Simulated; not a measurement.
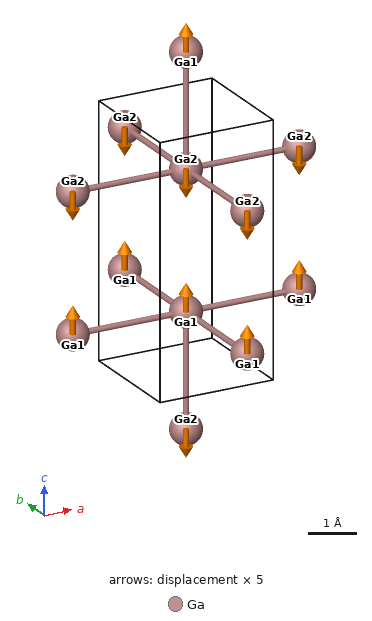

A relaxation of crystalline Ga (a generated structure, set up in P4/mmm) (coarse preliminary run). The starting structure is drawn; orange arrows show the displacements (the part carried along by the change of the cell is left out), magnified 5 times.

A ball-and-stick model of the cell of the calculation, seen from a free direction.

These are results of DFT PBE, scalar-relativistic, plane waves, PAW, not measurements. (plane-wave cutoff 420 eV; k-point mesh 6 × 6 × 4; occupations gaussian; smearing width 0.1 eV; no spin polarisation; cell and atoms relaxed; force threshold 0.04 eV/Å; at most 70 steps)

What happened in the run?

The energy falls by 69.4 meV per atom in 5 accepted moves (7 points after the start). Largest force component: 0.57 eV/Å at the start, 0.0005 eV/Å at the end. The pressure goes from 0.98 to 0.01 GPa. The line search rejected the trial step at point 2 of the run, counted from 0. The SCF was repeated once at an unchanged geometry on a basis and grid sized afresh for the cell, which shifted the energy by 0.2 meV per atom at most. The largest moves relative to the cell, 0.13 Å, are those of Ga1 and Ga2. Ga1 goes along +c. The drawn cell changes as follows: a = b 2.687 → 2.765 Å (+2.9 %), c 5.840 → 5.317 Å (−9.0 %); the volume changes by −3.6 %. Near-neighbour distances that change, for instance: Ga1–Ga2 3.206 → 2.658 Å, Ga1–Ga1 2.687 → 2.765 Å, Ga1–Ga2 (another image) 2.635 → 2.659 Å. The space group stays P4/mmm (No. 123).

Limits of the set-up: the k-point mesh may be coarse for a cell with partly filled bands.

Run time: the PBE cell relaxation behind this (2 atoms in its input) took 9.1 s of wall time on one thread of Arm Neoverse V2, with a peak memory of 0.3 GiB. Command: `dft run input.yaml --threads 1 --pin off --max-ram 2560MiB --backend cpu --events-out ev --progress --plain --runs-dir out`. The host was shared, and the program was a development build.
